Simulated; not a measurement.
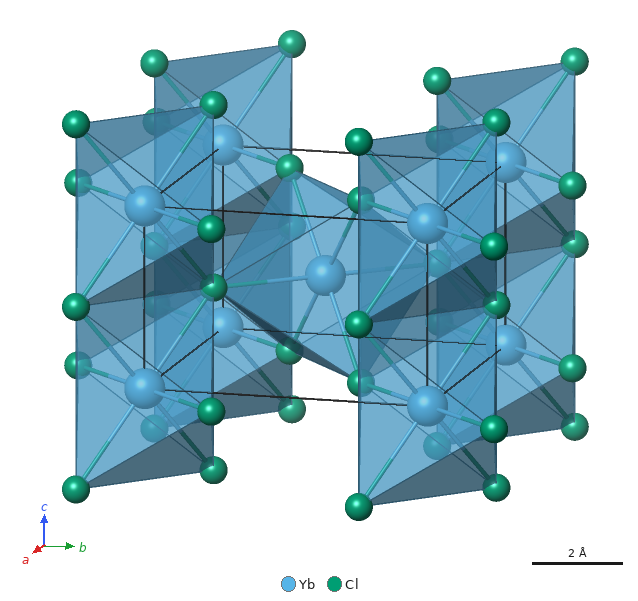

Structure drawing (polyhedral), viewed slightly off an axis. Lines trace the edges of the conventional unit cell. A few atoms beyond the faces are included.

YbCl2, space group Pnnm (No. 58), a = 6.434 Å, b = 6.554 Å, c = 4.174 Å, α = 90.00°, β = 90.00°, γ = 90.00°. The structure comes from a structure type filled with these elements by a generator (whether the compound takes this form wasn't checked). Earlier steps of the study may have refined or changed the cell and positions. It went into a calculation with the program.

This one geometry was computed with an electronic-structure code (DFT, plane waves, PAW) at four levels of theory: PBE with spin-orbit coupling, r2SCAN, HSE06 and PBE.

Q: Which level gives the highest pressure at this volume, and what does that say about its equilibrium volume?

A: Highest: HSE06 (0.5 GPa), which points to the largest equilibrium volume. Lowest, with the smallest volume: r2SCAN (-1.2 GPa). Levels within 0.5 GPa of each other can't be told apart.

Q: How does the band gap change with the level of theory?

A: PBE with spin-orbit coupling: a gap of 0.20 eV, direct; PBE: a gap of 0.75 eV, direct; r2SCAN: a gap of 1.02 eV, direct; HSE06: a gap of 3.24 eV, direct.

Q: Collect the results in a table.

A:
| level | cutoff (eV) | k-mesh of the run's cell | gap (eV) | pressure (GPa) |
| --- | --- | --- | --- | --- |
| PBE with spin-orbit coupling | 420 | 4×4×8 | 0.20 | -0.2 |
| r2SCAN | 500 | 4×4×8 | 1.02 | -1.2 |
| HSE06 | 420 | 4×4×6 | 3.24 | 0.5 |
| PBE | 420 | 4×4×8 | 0.75 | 0.0 |

Gaps are taken on the k-mesh or band path of each run.

Wall time of the runs with 6 atoms in the input: PBE single point, 39 s; r2SCAN single point, 60 s; PBE single point with spin-orbit coupling, 3.2 min; HSE06 single point, 19 min. They ran on 4 threads of Arm Neoverse V1. Launch command: `dft run input.yaml --threads 4 --pin off --max-ram 8192MiB --backend cpu --events-out ev --progress --plain --runs-dir out`. This isn't a like-for-like benchmark. The hosts were shared with other jobs. The program was a development build.
